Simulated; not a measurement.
System: KI.

```cif
data_structure
_symmetry_space_group_name_H-M 'P 1'
_symmetry_Int_Tables_number 1
_cell_length_a 5.6086
_cell_length_b 5.6086
_cell_length_c 13.3962
_cell_angle_alpha 90.000
_cell_angle_beta 90.000
_cell_angle_gamma 120.000
_cell_volume 364.94
loop_
_atom_site_label
_atom_site_type_symbol
_atom_site_fract_x
_atom_site_fract_y
_atom_site_fract_z
_atom_site_occupancy
K1 K 0.66667 0.33333 0.33130 1
K2 K 0.33333 0.66667 0.66463 1
K3 K 0.00000 0.00000 0.99796 1
I1 I 0.00000 0.00000 0.25204 1
I2 I 0.66667 0.33333 0.58537 1
I3 I 0.33333 0.66667 0.91870 1
```

Space group R3m; started from the zincblende prototype, which need not be the ambient phase; changed on purpose from its base cell (shear 111 strain -2.5%).

Theory: DFT, PBE, plane waves, PAW.

Predict the valence pseudo-density and electron localisation function between the atoms.

Answer. K–I (3.40 Å): the density is about 0.11 e/Å³ at the midpoint, with its minimum of 0.08 e/Å³ about 1.5 Å from K; the ELF peaks at about 0.80 in the valence shell of I, 1.3 Å from its nucleus, and drops to about 0.05 between the two atoms: a closed-shell, largely ionic contact.

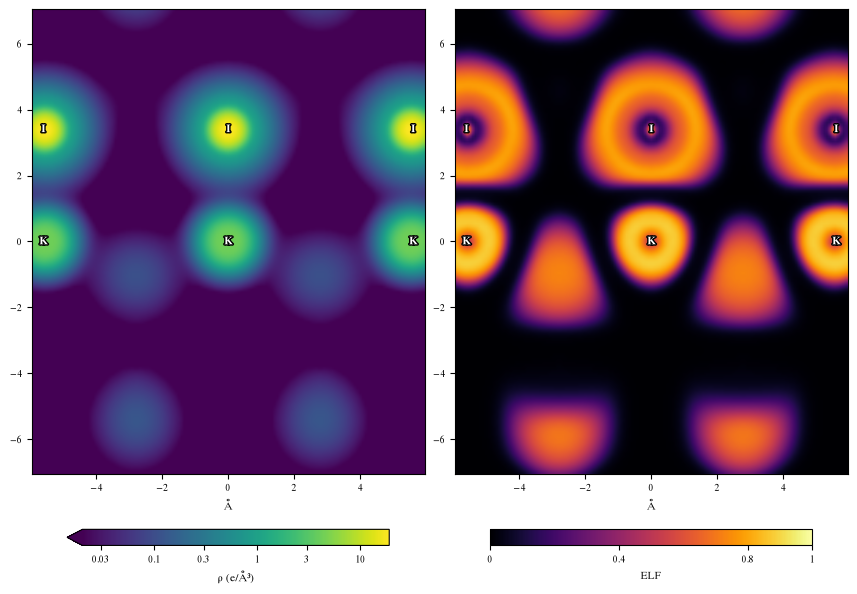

Computed valence pseudo-density and electron localisation function on the (010) plane of the conventional cell, in this order. 

In a PAW calculation such maps are meaningful between the atoms, not at the nuclei.

The PBE single point behind this (2 atoms in its input) took 4.9 s on 4 threads (processor not recorded). The command was `dft run input.yaml --threads 4 --pin off --max-ram 3686MiB --backend cpu --events-out ev --progress --plain --runs-dir out`. The program was a development build.
